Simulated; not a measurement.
# Single-point calculation of Ti₂Si₃

The run: single-point calculation of Ti₂Si₃ (10 atoms in the cell). Method and program: DFT PBE, scalar-relativistic, plane waves, PAW, spin-polarised.

The structure was made by a generator, so it may or may not be a known phase. Figures and captions count atoms from 1; the log counts them from 0 in places.

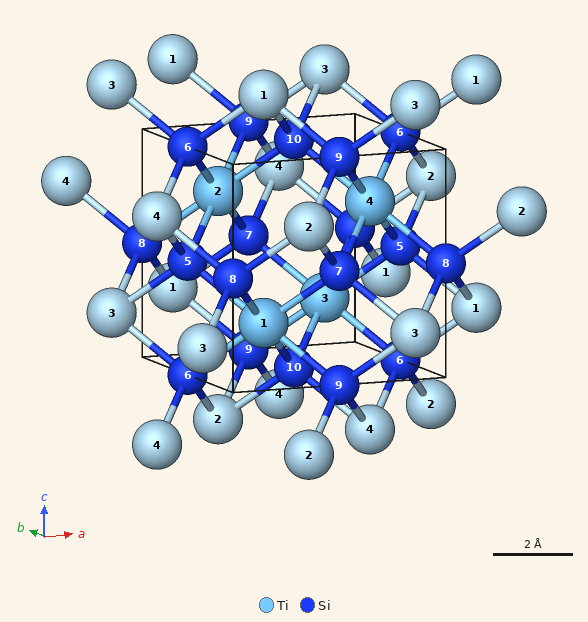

**Figure 1.** The input geometry (ball-and-stick view of the cell of the calculation, seen slightly off an axis; neighbours outside the cell are drawn fainter; atoms are numbered from 1 in the order of the input). An atom can appear more than once, as a periodic image. Near neighbours in the periodic cell (some may lie outside the picture): Ti has 6 Si at 2.54 Å; Si has 4 Ti at 2.54 Å.

**Key numbers**

| quantity | value |
| --- | --- |
| outcome | converged |
| space group (tolerance 0.01 Å) | Pn-3m (224) |
| electrons treated | 72 |
| free energy | −13810.5777 eV |
| Fermi energy | 7.919 eV |
| gap on the k-point mesh | none (metallic) |
| net moment of the cell | 0.00 μB |
| integrated absolute moment | 0.00 μB |
| pressure | 0.02 GPa |
| largest force (length of the vector) | under 0.001 eV/Å |
| hardware | 1 thread of Intel Xeon @ 2.50GHz (Skylake/Cascade Lake), 189 GiB of memory available, shared host |
| wall time | 57 s |
| peak memory | 0.55 GiB |

**Remarks**

Warnings of the run: starting moments were lost or changed.

**Input file**
```yaml
crystal:
  lattice:
    - [5.8660014817, 0.0, 0.0]
    - [0.0, 5.8660014817, 0.0]
    - [0.0, 0.0, 5.8660014817]
  atoms:
    - { symbol: Ti, position: [0.25, 0.25, 0.25], spin: 1.0 }
    - { symbol: Ti, position: [0.25, 0.75, 0.75], spin: 1.0 }
    - { symbol: Ti, position: [0.75, 0.75, 0.25], spin: 1.0 }
    - { symbol: Ti, position: [0.75, 0.25, 0.75], spin: 1.0 }
    - { symbol: Si, position: [0.0, 0.5, 0.5] }
    - { symbol: Si, position: [0.0, 0.5, 0.0] }
    - { symbol: Si, position: [0.5, 0.0, 0.5] }
    - { symbol: Si, position: [0.0, 0.0, 0.5] }
    - { symbol: Si, position: [0.5, 0.0, 0.0] }
    - { symbol: Si, position: [0.5, 0.5, 0.0] }
basis:
  ecutwfc: 420
kpoints:
  mp_grid: { grid: [4, 4, 4] }
hamiltonian:
  xc: pbe
scf:
  occupations: { method: gaussian, width: 0.1 }
  lower_state_search: "off"
output:
  forces: true
  stress: true
  eigenvalues: true
  populations: true
magnetization:
  spin_polarized: true
```

Launched with:
```bash
dft run input.yaml --threads 1 --pin off --max-ram 2560MiB --backend cpu --events-out ev --progress --plain --runs-dir out
```

**What the program printed**
```
Engine: dft, x86_64-unknown-linux-gnu
Pseudopotentials: kind: paw
Pseudopotential: Ti, paw, valence charge 12, recommended cutoff 420 eV (normal), Ti.paw
Pseudopotential: Si, paw, valence charge 4, recommended cutoff 420 eV (normal), Si.paw
Functional definition: PBE
  parameter kappa = 0.804
  parameter beta = 0.06672455060314922
  exchange = pbe_x(kappa = kappa, mu = beta*pi^2/3)
  correlation = pbe_c(beta = beta)
Crystal: 10 atoms, lattice volume = 201.849 Å³
Basis set: ecut = 420 eV, 3911 PW (Γ), exchange–correlation on 80×80×80 points (8 copies of the dense FFT grid, shifted against one another)
Bands: 48, of which v1, the nominal top of the filled ones, is band 36 counted from 1 (35 counted from 0)
Symmetry: 48 space group operations
Space group: Pn-3m (ITA 224), of the structure as read, at distance tolerance 5.9e-5 Å
Magnetic group: BNS 224.110 (UNI 1612), of the structure as read, at distance tolerance 5.9e-5 Å
k-points: 10 of 64
Non-local potential: Ti, projectors of the file, l = 0: 3, l = 1: 2, l = 2: 3, l = 3: 1
Non-local potential: Si, projectors of the file, l = 0: 2, l = 1: 2, l = 2: 2
PAW form: soft (Blöchl's): semilocal exchange-correlation on the pseudo side does not see the compensation charge
PAW one-centre angular grid: Ti, 590 points (default); XC on 64 Gauss nodes
PAW one-centre angular grid: Si, 110 points (default); XC on 64 Gauss nodes
Initial density: superposition of atomic densities (chi_scale 0.1, normalization cell)
Starting moments: Σ|m| = 4 μB on 4 of 10 sites
Initial wavefunctions: pseudopotential atomic-orbital guess
Functional: x = pbe(κ = 0.804, μ = 0.2195149727645171), c = pbe(β = 0.06672455060314922)
SCF iter   1: F=—  HF=-13810.913051 eV  |F-HF|=—  |Δ(HF+E_count)|=         —  Δρ=4.47e-2 (↑4.47e-2 ↓2.33e-2)  dr2=4.52e0  dr2_m=1.44e0  M=1.113 μB ∫|m|=1.493 μB  β_m=0.30  ethr=3.10e-3  ⟨swp⟩=6.5  Hψ=3940  notcnv=0
preconditioner: auto → Resta (q_TF=auto, 2.298 Å⁻¹)  ε∞=12.3  [insulator: Δε(μ)=0.105 eV  Ē_g=4.915 eV  σ=0.100 eV  W_gap=0.54  n_scr=32 (ndim 8)  ℏωp=16.5 eV  f_vac=0.000  D(μ)=4.22/eV (n_scr^D=26)  ε∞_Penn≈12.3]
spin=Collinear: Resta preconditioning applied to the charge; magnetization (m = ρ↑ − ρ↓) channel mixes plain (no charge-response kernel on spin).
SCF iter   2: F=—  HF=-13810.535569 eV  |F-HF|=—  |Δ(HF+E_count)|=   3.77e-1  Δρ=2.42e-2 (↑2.42e-2 ↓2.23e-2)  dr2=1.40e0  dr2_m=6.80e-1  M=1.241 μB ∫|m|=1.521 μB  β_m=0.30  ethr=3.10e-3  ⟨swp⟩=2.9  Hψ=1600  notcnv=0  defer=65
preconditioner: auto → Kerker (q_TF=auto, 2.298 Å⁻¹)  [metal: Δε(μ)=0.015 eV  Ē_g=4.669 eV  σ=0.100 eV  W_gap=0.08  n_scr=32 (ndim 8)  ℏωp=16.5 eV  f_vac=0.000  D(μ)=6.67/eV (n_scr^D=56)]
spin=Collinear: Kerker preconditioning applied to the charge; magnetization (m = ρ↑ − ρ↓) channel mixes plain (no charge-response kernel on spin).
SCF iter   3: F=—  HF=-13810.503238 eV  |F-HF|=—  |Δ(HF+E_count)|=   3.23e-2  Δρ=1.76e-2 (↑1.57e-2 ↓1.76e-2)  dr2=6.48e-1  dr2_m=3.82e-1  M=1.167 μB ∫|m|=1.412 μB  β_m=0.30  ethr=1.95e-3  ⟨swp⟩=1.6  Hψ=968  notcnv=0  defer=65
SCF iter   4: F=—  HF=-13810.462966 eV  |F-HF|=—  |Δ(HF+E_count)|=   4.03e-2  Δρ=1.24e-2 (↑1.24e-2 ↓1.10e-2)  dr2=3.74e-2  dr2_m=2.42e-1  M=1.014 μB ∫|m|=1.251 μB  β_m=0.30  ethr=8.99e-4  ⟨swp⟩=2.3  Hψ=1306  notcnv=0  defer=64
SCF iter   5: F=—  HF=-13810.496985 eV  |F-HF|=—  |Δ(HF+E_count)|=   3.40e-2  Δρ=9.22e-3 (↑9.22e-3 ↓9.19e-3)  dr2=2.01e-2  dr2_m=1.52e-1  M=0.904 μB ∫|m|=1.123 μB  β_m=0.30  ethr=5.20e-5  ⟨swp⟩=1.9  Hψ=1330  notcnv=0  defer=59
SCF iter   6: F=—  HF=-13810.523089 eV  |F-HF|=—  |Δ(HF+E_count)|=   2.61e-2  Δρ=7.41e-3 (↑7.31e-3 ↓7.41e-3)  dr2=2.82e-3  dr2_m=9.91e-2  M=0.796 μB ∫|m|=0.998 μB  β_m=0.30  ethr=2.79e-5  ⟨swp⟩=2.4  Hψ=1718  notcnv=0  defer=59
SCF iter   7: F=—  HF=-13810.539402 eV  |F-HF|=—  |Δ(HF+E_count)|=   1.63e-2  Δρ=6.02e-3 (↑6.02e-3 ↓5.81e-3)  dr2=9.30e-4  dr2_m=6.46e-2  M=0.718 μB ∫|m|=0.898 μB  β_m=0.30  ethr=3.92e-6  ⟨swp⟩=2.1  Hψ=1388  notcnv=0  defer=59
SCF iter   8: F=—  HF=-13810.549926 eV  |F-HF|=—  |Δ(HF+E_count)|=   1.05e-2  Δρ=4.84e-3 (↑4.75e-3 ↓4.84e-3)  dr2=6.97e-5  dr2_m=4.25e-2  M=0.651 μB ∫|m|=0.812 μB  β_m=0.30  ethr=1.29e-6  ⟨swp⟩=2.5  Hψ=1657  notcnv=0  defer=59
SCF iter   9: F=—  HF=-13810.557025 eV  |F-HF|=—  |Δ(HF+E_count)|=   7.10e-3  Δρ=4.07e-3 (↑4.07e-3 ↓3.86e-3)  dr2=1.38e-4  dr2_m=2.91e-2  M=0.588 μB ∫|m|=0.731 μB  β_m=0.30  ethr=9.68e-8  ⟨swp⟩=3.0  Hψ=1860  notcnv=0  defer=59
Mixer restart at iter 9: flushing history
spin-set hold released at iteration 9 (site moments contracting): the magnetisation degrees of freedom join the quasi-Newton model from the next iteration; the mixer history was flushed
SCF iter  10: F=—  HF=-13810.561947 eV  |F-HF|=—  |Δ(HF+E_count)|=   4.92e-3  Δρ=3.33e-3 (↑3.33e-3 ↓3.27e-3)  dr2=2.25e-5  dr2_m=2.01e-2  M=0.533 μB ∫|m|=0.662 μB  β_m=0.45  ethr=9.68e-8  ⟨swp⟩=2.5  Hψ=1614  notcnv=0  defer=57
SCF iter  11: F=—  HF=-13810.573458 eV  |F-HF|=—  |Δ(HF+E_count)|=   1.15e-2  Δρ=1.57e-3 (↑1.57e-3 ↓1.16e-3)  dr2=5.49e-4  dr2_m=3.45e-3  M=0.311 μB ∫|m|=0.382 μB  β_m=0.58  ethr=3.12e-8  ⟨swp⟩=4.0  Hψ=2290  notcnv=0  defer=57
SCF iter  12: F=—  HF=-13810.576594 eV  |F-HF|=—  |Δ(HF+E_count)|=   3.14e-3  Δρ=4.95e-4 (↑3.72e-4 ↓4.95e-4)  dr2=7.11e-5  dr2_m=3.42e-4  M=0.156 μB ∫|m|=0.194 μB  β_m=0.79  ethr=3.12e-8  ⟨swp⟩=3.5  Hψ=2162  notcnv=0  defer=57
SCF iter  13: F=—  HF=-13810.577349 eV  |F-HF|=—  |Δ(HF+E_count)|=   7.55e-4  Δρ=2.68e-4 (↑2.68e-4 ↓2.25e-4)  dr2=8.06e-6  dr2_m=1.11e-4  M=0.088 μB ∫|m|=0.109 μB  β_m=0.89  ethr=3.12e-8  ⟨swp⟩=3.0  Hψ=2001  notcnv=0  defer=57
SCF iter  14: F=—  HF=-13810.577689 eV  |F-HF|=—  |Δ(HF+E_count)|=   3.40e-4  Δρ=2.21e-5 (↑2.21e-5 ↓1.51e-5)  dr2=1.10e-7  dr2_m=6.07e-7  M=0.002 μB ∫|m|=0.003 μB  β_m=0.95  ethr=1.12e-8  ⟨swp⟩=3.2  Hψ=2106  notcnv=0  defer=57
iter 15 did not close the SCF: its close was put off for a magnetic moment that had not settled (scf_convergence_deferred on its scf_iter line)
SCF iter  15: F=-13810.577671 eV  HF=-13810.577671 eV  |F-HF|=5.04e-8  |Δ(HF+E_count)|=   1.83e-5  Δρ=5.10e-6 (↑5.10e-6 ↓4.91e-6)  dr2=4.70e-8  dr2_m=3.76e-8  M=0.000 μB ∫|m|=0.001 μB  β_m=0.97  ethr=1.39e-10  ⟨swp⟩=11.6  Hψ=4411  notcnv=0
iter 16 did not close the SCF: its close was put off for a magnetic moment that had not settled (scf_convergence_deferred on its scf_iter line)
SCF iter  16: F=-13810.577671 eV  HF=-13810.577671 eV  |F-HF|=2.01e-9  |Δ(HF+E_count)|=   1.32e-7  Δρ=1.44e-6 (↑1.44e-6 ↓9.97e-7)  dr2=1.45e-9  dr2_m=2.52e-9  M=-0.000 μB ∫|m|=0.000 μB  β_m=0.99  ethr=6.53e-11  ⟨swp⟩=2.0  Hψ=3128  notcnv=0
SCF iter  17: F=-13810.577671 eV  HF=-13810.577671 eV  |F-HF|=3.82e-11  |Δ(HF+E_count)|=   6.90e-9  Δρ=1.96e-7 (↑1.96e-7 ↓1.45e-7)  dr2=6.81e-11  dr2_m=3.61e-11  M=-0.000 μB ∫|m|=0.000 μB  ethr=2.01e-12  ⟨swp⟩=1.0  Hψ=3138  notcnv=0
WARN: the starting moments were not kept: the SCF closed with an absolute magnetisation of 3.5e-5 μB, where they sum to 4 μB in size (4 sites). That is at most 0.1 of that sum. Measured as dr2_m measures the in/out step, that magnetisation stands 7.5e-11 eV from none, at or under the dr2_threshold of 1.0e-7 eV: it is no larger than a step whose dr2_m would equal this threshold. The system may hold no moment; this SCF shows only that its start led to no more than that. To try another start: raise the starting moments (crystal.atoms[].spin, magnetization.per_species, magnetization.initial_magnetization, or on a non-collinear deck that types none of these the spinor_matrix: blocks that start its atoms; where the total moment is fixed, keep their sum and leave initial_magnetization as it is; typed ones take the place of any that the run laid by itself, positive ones on a crystal's lanthanoids without a Hubbard term where scf.initial_density.shell_occupations: [] is typed) or, if the notice of its spin-set hold's release reads "site moments contracting" or "site moments show no strong build", lengthen the hold (scf.mixing.spin_hold: { on: { confirm: 4 } }). Each may lead to a state that holds a moment. A second SCF, from the converged charge density, with the starting moments and any scf.initial_density.shell_occupations laid on it anew, would have followed, and was not run: the deck does not ask for one (magnetization.retry_lost_moments is false, the default). To let it run, set magnetization.retry_lost_moments: true and run the deck again, where that key's refused combinations let it; where memory then withholds it, that run's warning says so.
SCF 1 converged in 17 iterations: F = -13810.577671 eV  dr2 = 6.81e-11
  greatest PAW one-centre occupation: 0.999 electrons in one spin orbital (limit 2), on the Ti atom at site 3 (counted from 0), in its partial waves of l = 0
```

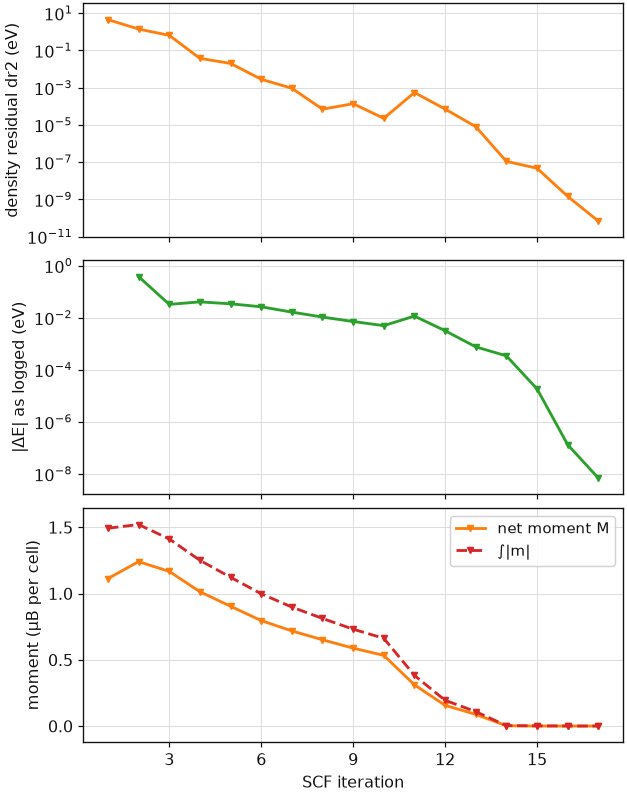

**Figure 2.** Convergence of the self-consistent field: density residual dr2, size of the energy change and magnetic moment against the SCF iteration. The residual comes down, with one marked jump up, by a factor of about 25, at step 11. The net moment goes from 1.1 to 0.0 μB per cell, and ∫|m| falls to zero.

```
SCF converged after 17 iterations
Magnetization: -0.0000 μB (36.0000 up, 36.0000 down)
Absolute magnetization: 0.0000 μB (∫|ρ↑−ρ↓|, with the PAW one-centre terms)
Spin contamination: 0.0000 ħ² per cell (⟨S²⟩ above its minimum at these occupations)
Per-site moments (μB) at R_I (Å): [(-4.814260179154685e-6, 1.0477719247440551), (-4.814260179100557e-6, 1.0477719247440551), (-4.814260179032335e-6, 1.0477719247440551), (-4.814260179150079e-6, 1.0477719247440551), (6.132498008939835e-7, 1.0477719247440551), (6.132498009207747e-7, 1.0477719247440551), (6.13249800833339e-7, 1.0477719247440551), (6.132498009584803e-7, 1.0477719247440551), (6.132498009715306e-7, 1.0477719247440551), (6.132498008750426e-7, 1.0477719247440551)]
Free energy (F): -13810.577671 eV
Harris-Foulkes:  -13810.577671 eV  (|F-HF|=3.82e-11)
Internal energy: -13810.529272 eV  (E = F + TS)
E sigma→0 (E₀):  -13810.553472 eV
Entropy (-TS):   -0.048399 eV (-4.840 meV/atom)
Fermi energy:    7.919002 eV
--- Per-component energies (eV) ---
  E_band       = -829.025596
  E_kinetic    = 1327.027104
  E_local      = -5009.416525  (includes V_loc(G=0)·N_el)
  E_nonlocal   = 191.803264
  E_hartree    = 2062.594067
  E_xc         = -718.624943
  E_vxc        = -764.801649  (∫ρ·V_xc dr)
  E_paw        = -7266.909703  (= ΣΔE_a)
  E_vpaw       = -698.825869  (= ΣTr[D̂ρ^β])
  E_aug_tail   = 0.000541  (compensation charges beyond the density's cutoff)
  E_ewald      = -4397.003078
  E_smearing   = -0.048399  (= −TS)
  E_closure    = 0.000000  (closes the sum)
  Σ components = -13810.577671   (vs F -13810.577671, Δ=0.00e0)
--- Forces (eV/Å), atoms counted from 1 ---
  atom   1  Ti     0.00000000     0.00000000    -0.00000000
  atom   2  Ti     0.00000000    -0.00000000     0.00000000
  atom   3  Ti     0.00000000     0.00000000     0.00000000
  atom   4  Ti     0.00000000    -0.00000000    -0.00000000
  atom   5  Si     0.00000000     0.00000000    -0.00000000
  atom   6  Si    -0.00000000     0.00000000    -0.00000000
  atom   7  Si     0.00000000     0.00000000     0.00000000
  atom   8  Si     0.00000000     0.00000000     0.00000000
  atom   9  Si     0.00000000    -0.00000000     0.00000000
  atom  10  Si    -0.00000000    -0.00000000     0.00000000
  max |Σ_I F_I| component: 5.78e-19 eV/Å
--- Stress (GPa, compression-positive) ---
        0.024795       0.000000       0.000000
        0.000000       0.024795       0.000000
        0.000000       0.000000       0.024795
  P = ⅓ Tr σ = 0.0248 GPa (0.248 kbar)
--- Band table (eV; the first three rows and the last of 20) ---
  k-point 0 ↑: bands = ["-49.0955", "-49.0940", "-49.0940", "-49.0940", "-25.4364", "-25.4255", "-25.4255", "-25.4255", "-25.3887", "-25.3887", "-25.3734", "-25.3734", "-25.3734", "-25.3663", "-25.3663", "-25.3663", "-2.2553", "0.1554", "0.1554", "1.8528", "1.8528", "3.1725", "3.1725", "3.1725", "3.5650", "5.3378", "5.3378", "5.3378", "5.9667", "5.9667", "5.9667", "7.2744", "7.8098", "7.8098", "7.8098", "7.9216", "7.9216", "7.9216", "8.1633", "8.1633", "8.1633", "8.3791", "8.3791", "9.1170", "9.1170", "9.1170", "9.5767", "9.5767"]
  k-point 1 ↑: bands = ["-49.0953", "-49.0942", "-49.0940", "-49.0940", "-25.4348", "-25.4271", "-25.4255", "-25.4255", "-25.3865", "-25.3855", "-25.3757", "-25.3727", "-25.3727", "-25.3696", "-25.3671", "-25.3671", "-2.0131", "-0.3912", "0.3231", "1.4615", "1.9542", "2.6060", "3.4040", "3.4040", "4.8123", "4.8769", "4.8769", "5.9300", "6.0074", "6.0074", "6.1156", "6.7634", "7.1081", "7.1081", "7.7183", "7.8068", "8.3592", "8.3876", "8.3876", "8.4310", "8.4767", "8.6231", "8.6231", "8.9956", "9.2753", "9.2753", "9.4565", "9.7967"]
  k-point 2 ↑: bands = ["-49.0947", "-49.0947", "-49.0940", "-49.0940", "-25.4309", "-25.4309", "-25.4254", "-25.4254", "-25.3811", "-25.3811", "-25.3776", "-25.3776", "-25.3717", "-25.3717", "-25.3682", "-25.3682", "-1.3281", "-1.3281", "0.8008", "0.8008", "2.2216", "2.2216", "4.0160", "4.0160", "4.0746", "4.0746", "6.0592", "6.0592", "6.0728", "6.0728", "6.7643", "6.7643", "6.8789", "6.8789", "7.0029", "7.0029", "8.5726", "8.5726", "8.5756", "8.5756", "8.7251", "8.7251", "9.0773", "9.0773", "9.5621", "9.5621", "9.9210", "9.9210"]
  k-point 9 ↓: bands = ["-49.0944", "-49.0944", "-49.0944", "-49.0942", "-25.4364", "-25.4262", "-25.4262", "-25.4262", "-25.3856", "-25.3856", "-25.3856", "-25.3680", "-25.3680", "-25.3680", "-25.3672", "-25.3672", "-0.2452", "-0.2452", "-0.2452", "0.4244", "0.4244", "0.4244", "4.4953", "4.8928", "5.4498", "5.4498", "5.4498", "6.1026", "6.1026", "6.6971", "6.6971", "6.6971", "7.9710", "7.9710", "7.9710", "8.3736", "8.5182", "8.5182", "8.5182", "8.5763", "8.5763", "8.6815", "8.6815", "8.6815", "8.9126", "8.9126", "9.4152", "9.4152"]
--- Löwdin populations: 10 sites ---
  site symbol       q [e]    m [muB]
     0     Ti     11.3825    -0.0000
     1     Ti     11.3825    -0.0000
     2     Ti     11.3825    -0.0000
     3     Ti     11.3825    -0.0000
     4     Si      4.3300     0.0000
     5     Si      4.3300     0.0000
     6     Si      4.3300     0.0000
     7     Si      4.3300     0.0000
     8     Si      4.3300     0.0000
     9     Si      4.3300     0.0000
  spilling = 0.006802 (of n_electrons = 72.000000)
```

**File populations.tsv**
```
# site	symbol	l	j	q_up	q_dn
# orbitals = lowdin
# n_electrons = 72.000000
# spilling = 0.006802
0	Ti	0_3S	-	0.945294	0.945294
0	Ti	0_4S	-	0.284285	0.284285
0	Ti	1_3P	-	2.989649	2.989649
0	Ti	2_3D	-	1.472022	1.472029
1	Ti	0_3S	-	0.945294	0.945294
1	Ti	0_4S	-	0.284285	0.284285
1	Ti	1_3P	-	2.989649	2.989649
1	Ti	2_3D	-	1.472022	1.472029
2	Ti	0_3S	-	0.945294	0.945294
2	Ti	0_4S	-	0.284285	0.284285
2	Ti	1_3P	-	2.989649	2.989649
2	Ti	2_3D	-	1.472022	1.472029
3	Ti	0_3S	-	0.945294	0.945294
3	Ti	0_4S	-	0.284285	0.284285
3	Ti	1_3P	-	2.989649	2.989649
3	Ti	2_3D	-	1.472022	1.472029
4	Si	0_3S	-	0.712493	0.712493
4	Si	1_3P	-	1.452525	1.452525
5	Si	0_3S	-	0.712493	0.712493
5	Si	1_3P	-	1.452525	1.452525
6	Si	0_3S	-	0.712493	0.712493
6	Si	1_3P	-	1.452525	1.452525
7	Si	0_3S	-	0.712493	0.712493
7	Si	1_3P	-	1.452525	1.452525
8	Si	0_3S	-	0.712493	0.712493
8	Si	1_3P	-	1.452525	1.452525
9	Si	0_3S	-	0.712493	0.712493
9	Si	1_3P	-	1.452525	1.452525
```

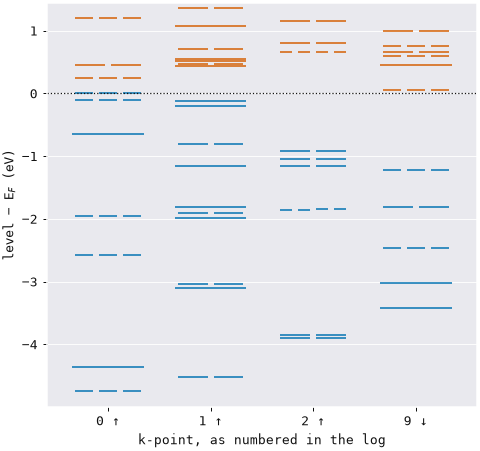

**Figure 3.** Kohn–Sham levels near the Fermi level (dotted) at the few k-points that the log prints; levels within 0.02 eV of each other stand side by side. The system is metallic on the full mesh.
